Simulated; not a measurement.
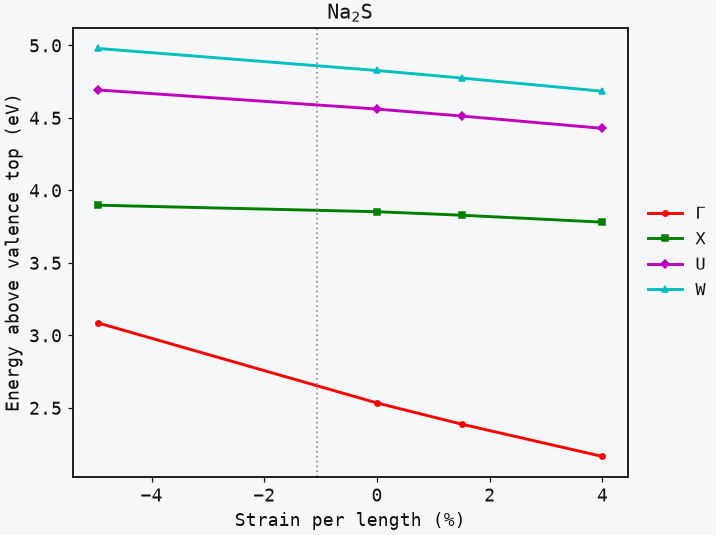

Lowest conduction level at each named k point, counted from the valence-band top at Γ. The names follow the standardised cell of this lattice; in reduced coordinates of the cell that was run, X is (0.5, 0, 0.5), U is (0.625, 0.25, 0.625) and W is (0.5, 0.25, 0.75). One run is left out (dotted line).

System: antifluorite-type Na2S, space group Fm-3m (No. 225), 3 atoms in the primitive cell, relaxed with r2SCAN; unstrained, cubic a = 6.511 Å. All lengths are scaled by the strain listed; symmetry fixes the atoms. Points keep the names and reduced coordinates of the unstrained primitive cell. Method: PBE, built-in PAW set, no spin polarisation, no spin-orbit coupling, 8×8×8 k mesh, 420 eV cutoff, Fermi-Dirac smearing of 0.02 eV.

| strain | Γ (eV) | X (eV) | U (eV) | W (eV) |
| --- | --- | --- | --- | --- |
| −4.95 % | 3.08 | 3.90 | 4.69 | 4.98 |
| 0 % | 2.53 | 3.85 | 4.56 | 4.83 |
| +1.5 % | 2.39 | 3.83 | 4.51 | 4.77 |
| +4 % | 2.16 | 3.78 | 4.43 | 4.68 |

What does the missing run, at −1.07 %, give?

Answer. Fits through the other points give 2.64 eV at Γ (a parabola), 3.85 eV at X (a straight line), 4.58 eV at U (a straight line) and 4.85 eV at W (a straight line). The run itself gives 2.64, 3.87, 4.59 and 4.86 eV, within 0.02 eV of the estimates.

LDA, GGA and most meta-GGA functionals understate gaps. The cell was built by a generator and needn't be a form met in nature.

Time and hardware: 5 timed runs behind this (PBE single point; inputs of 3 atoms) took 0.65 to 2 s of wall time each (median 0.87 s), on 2 to 4 threads of Arm Neoverse N1 or Arm Neoverse V1 (where recorded). Some hosts were shared, and the program was a development build.
